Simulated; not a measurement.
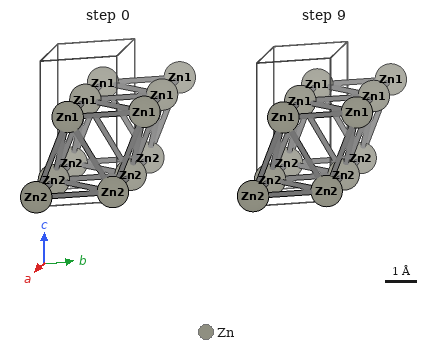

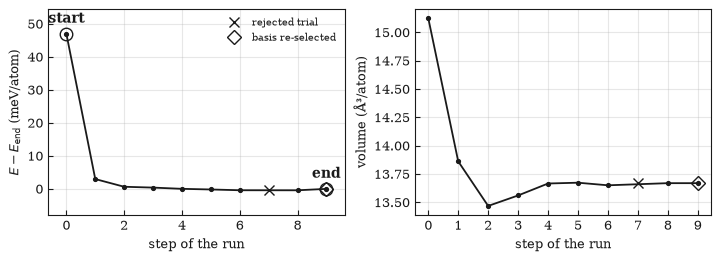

First and last geometry of a relaxation of crystalline Zn (built on the hcp type), with the history of the run. Style: ball-and-stick. Shown: the cell of the calculation, repeated 3 × 2 × 1 with one cell outlined, slightly off an axis.

Level of theory: DFT LDA, scalar-relativistic, plane waves, PAW. (plane-wave cutoff 420 eV; k-point mesh 18 × 18 × 8; occupations gaussian; smearing width 0.05 eV; no spin polarisation; cell and atoms relaxed; force threshold 0.01 eV/Å; at most 60 steps)

### Did the run converge, and what did it change?

It converged. No atom moves by more than 0.005 Å relative to the cell. Cell: a = b 2.660 → 2.552 Å (−4.1 %), c 4.937 → 4.849 Å (−1.8 %). Volume −9.6 %. Some distances before and after: Zn1–Zn1 2.660 → 2.552 Å, Zn1–Zn2 2.907 → 2.837 Å. The space group stays P6_3/mmc (No. 194). After 7 accepted moves (9 points after the start) the energy has fallen by 47.0 meV per atom. All forces vanish by symmetry, so only the cell relaxes. Pressure: −8.56 GPa at the start and 0.02 GPa at the end. The line search rejected the trial step at point 7 of the run, counted from 0. At 1 point the geometry stayed and the basis and grid were re-selected for the new cell (energy shift of 0.4 meV per atom at most each time).

```csv
step,"E − E(0), meV/atom","pressure, GPa","volume, Å³/atom",note
0,0.00,-8.56,15.126,
1,-44.02,-2.31,13.862,
2,-46.35,0.62,13.469,
3,-46.61,-0.03,13.561,
4,-46.98,-0.59,13.667,
5,-47.18,-0.46,13.674,
6,-47.41,0.10,13.651,
7,-47.37,0.18,13.674,rejected
8,-47.42,0.04,13.670,
9,-46.99,0.02,13.670,"same geometry, new basis"
```

Time and hardware: the LDA cell relaxation behind this (2 atoms in its input) took 15 s on 4 threads (processor not recorded). The program was a development build.
